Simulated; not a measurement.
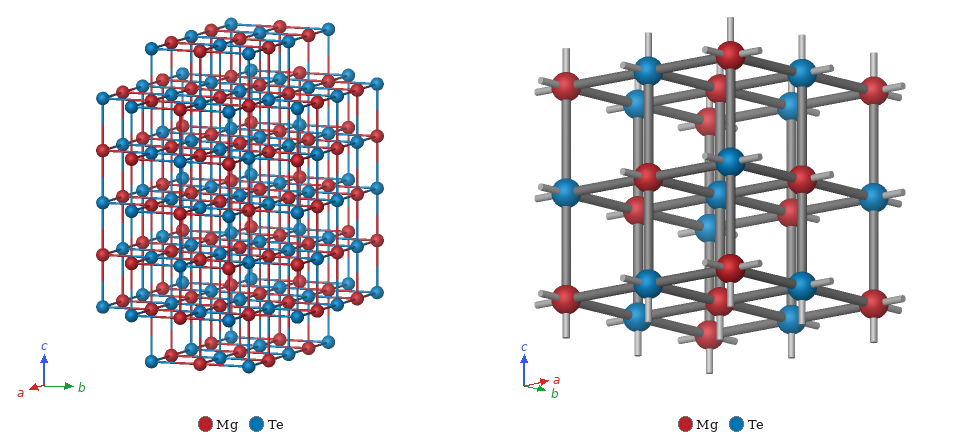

Left: the structure. Right: its underlying net. Nodes are coloured by element. Short stubs are edges that leave the cut-out.

System MgTe (space group Fm-3m, No. 225); source of the atomic positions: the input geometry of an electronic-structure calculation (not necessarily at equilibrium); the starting structure was generated, so it need not be a known form of this composition.

Bonds are taken as Mg–Te below 3.4 Å. Simplification: prune 0- and 1-connected atoms, fold 2-connected ones into links.

The result is a uninodal 6-connected, three-periodic net: Mg and Te are 6-connected nodes. It is the pcu net, known from NaCl, ReO3 and the B-X framework of perovskite. It is a single net, without interpenetration.

| node | links | point symbol | coordination sequence |
| --- | --- | --- | --- |
| Mg and Te | 6 | 4¹²·6³ | 6 18 38 66 102 146 198 258 |

Cost: the calculation behind this (2 atoms in its input) took 7.6 s on one thread (processor not recorded). The program was a development build.
